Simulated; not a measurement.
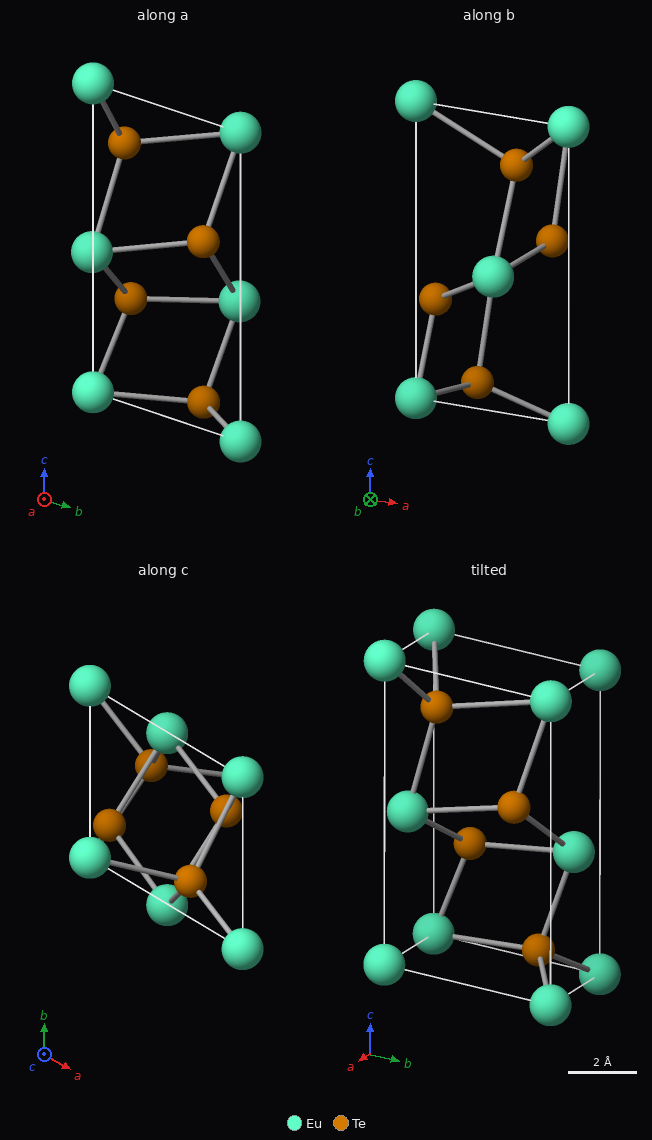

An orthographic ball-and-stick view of the structure, along the a axis, along the b axis, along the c axis and slightly off an axis. Lines trace the edges of the unit cell.

Lattice parameters: a = 5.2933 Å, b = 5.3194 Å, c = 9.1910 Å, α = 105.867°, β = 90.263°, γ = 119.539°.

Question: Record the structure as a CIF in P1 with every atom of the cell, with free fractional coordinates to two decimals.

Answer:
```cif
data_structure
_symmetry_space_group_name_H-M 'P 1'
_symmetry_Int_Tables_number 1
_cell_length_a 5.2933
_cell_length_b 5.3194
_cell_length_c 9.1910
_cell_angle_alpha 105.867
_cell_angle_beta 90.263
_cell_angle_gamma 119.539
_cell_volume 213.55
loop_
_atom_site_label
_atom_site_type_symbol
_atom_site_fract_x
_atom_site_fract_y
_atom_site_fract_z
_atom_site_occupancy
Eu1 Eu 0.00 0.00 0.00 1
Te1 Te 0.40 0.75 0.09 1
Te2 Te 0.13 0.26 0.34 1
Eu2 Eu 0.51 0.99 0.45 1
Te3 Te 0.89 0.75 0.61 1
Te4 Te 0.66 0.21 0.84 1
```

The initial geometry was a structure type filled with these elements by a generator (whether the compound takes this form wasn't checked). The cell was then strained or its atoms displaced on purpose. It was set up as input for a calculation with the program.

The PBE single point behind this (6 atoms in its input) was stopped at its time limit after 71 s of wall time on 2 threads of Intel Xeon 6975P-C (Granite Rapids), with a peak memory of 2 GiB. Command: `dft run input.yaml --threads 2 --pin off --max-ram 2662MiB --backend cpu --events-out ev --progress --plain --runs-dir out`. The host was shared with other jobs. The program was a development build.
